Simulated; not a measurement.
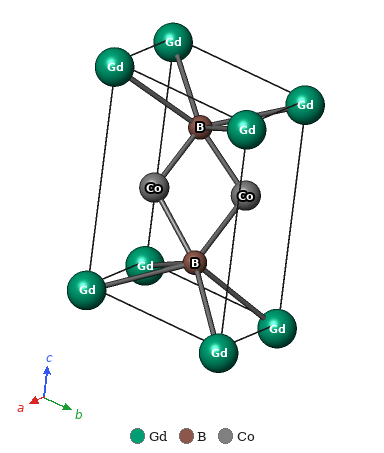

We look at a ball-and-stick model of the crystal slightly off an axis. One cell (the run's own, in a reduced setting) is framed, with atoms on its boundary repeated.

```cif
data_structure
_symmetry_space_group_name_H-M 'P 1'
_symmetry_Int_Tables_number 1
_cell_length_a 3.6077
_cell_length_b 3.6419
_cell_length_c 5.4321
_cell_angle_alpha 109.423
_cell_angle_beta 108.559
_cell_angle_gamma 91.132
_cell_volume 63.18
loop_
_atom_site_label
_atom_site_type_symbol
_atom_site_fract_x
_atom_site_fract_y
_atom_site_fract_z
_atom_site_occupancy
Gd1 Gd 0.98573 0.98897 0.97212 1
B1 B 0.40893 0.42794 0.76166 1
B2 B 0.64460 0.60352 0.23154 1
Co1 Co 0.67910 0.25941 0.47465 1
Co2 Co 0.25224 0.75188 0.53010 1
```

Results below were computed with an electronic-structure code, DFT, PAW plane waves, PBE+U, spin-orbit; the settings were plane waves up to 420 eV, k-points about 0.37 Å⁻¹ apart, Fermi-Dirac smearing of 0.023 eV, U_eff = 2.89 eV on Co d, U_eff = 7.08 eV on Gd f, spinor wavefunctions.

Describe the magnetic solution.

In the lowest state found: non-collinear with a net moment (within this cell). Site moments: 1 Gd 6.7 μB and 2 Co 1.0 to 1.1 μB. The net spin moment of the whole cell is 5.6 μB, including what lies between the atoms and on sites without an arrow.

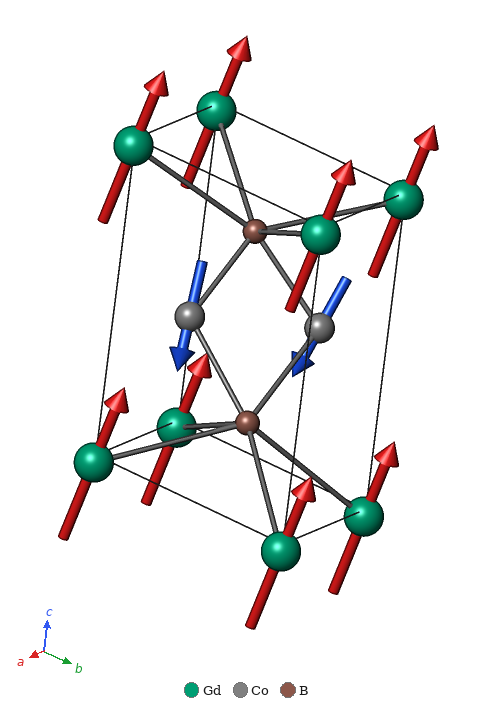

Arrows are the site magnetic moments above 0.25 μB (those induced on non-metal atoms are left out); longer means larger, in their computed directions (spin part only); red points roughly along the largest moment (counted as +), blue roughly against it and purple across it.

About the cell: it is a known structure type with the cell strained and the atoms shaken on purpose, and it is unrelaxed. A calculation with the program used it as input.

At this level of theory the cell isn't at rest (force components up to 2.0 eV/Å), so its distances can differ from those at equilibrium, the more so the softer the solid, and its magnetic state may change on relaxation.

The run behind this (5 atoms in its input) took 7.1 min on 2 threads (processor not recorded). The program was a development build.
